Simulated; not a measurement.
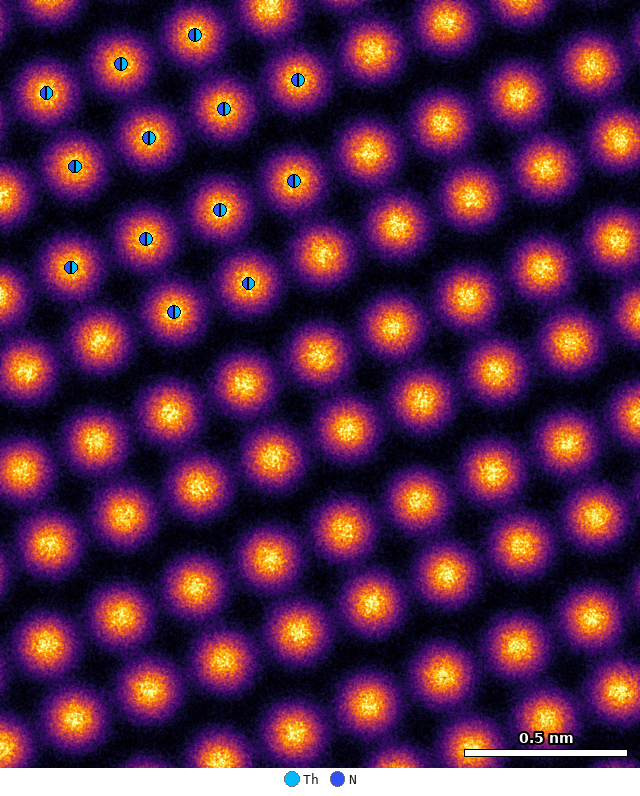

Dark-field STEM-like image of ThN (Cmcm, No. 63) along [101]. The image is simulated as a sum over atoms of Z^1.6, blurred by a 1.27 Å probe (no channelling). Shot noise was added. Structure: the end point of a relaxation at fixed volume with DFT PBEsol, scalar-relativistic, plane waves, PAW; the starting structure was generated, so it need not be a known form of this composition.

Coloured dots in one corner mark the columns of the model.

What can be read from this image?

Answer. The columns repeat on a centred rectangular net of 2.49 × 10.72 Å (plane group c2mm). All columns are alike (Th + N). The shortest distance between visible columns is 2.47 Å in projection. Along the beam the structure repeats every 4.99 Å (by the cell; the image doesn't show it).

The PBEsol fixed-volume relaxation behind this (4 atoms in its input) took 25 s (wall time) on 4 threads of Arm Neoverse V2, with a peak memory of 0.53 GiB. The host was shared with other jobs. The program was a development build.
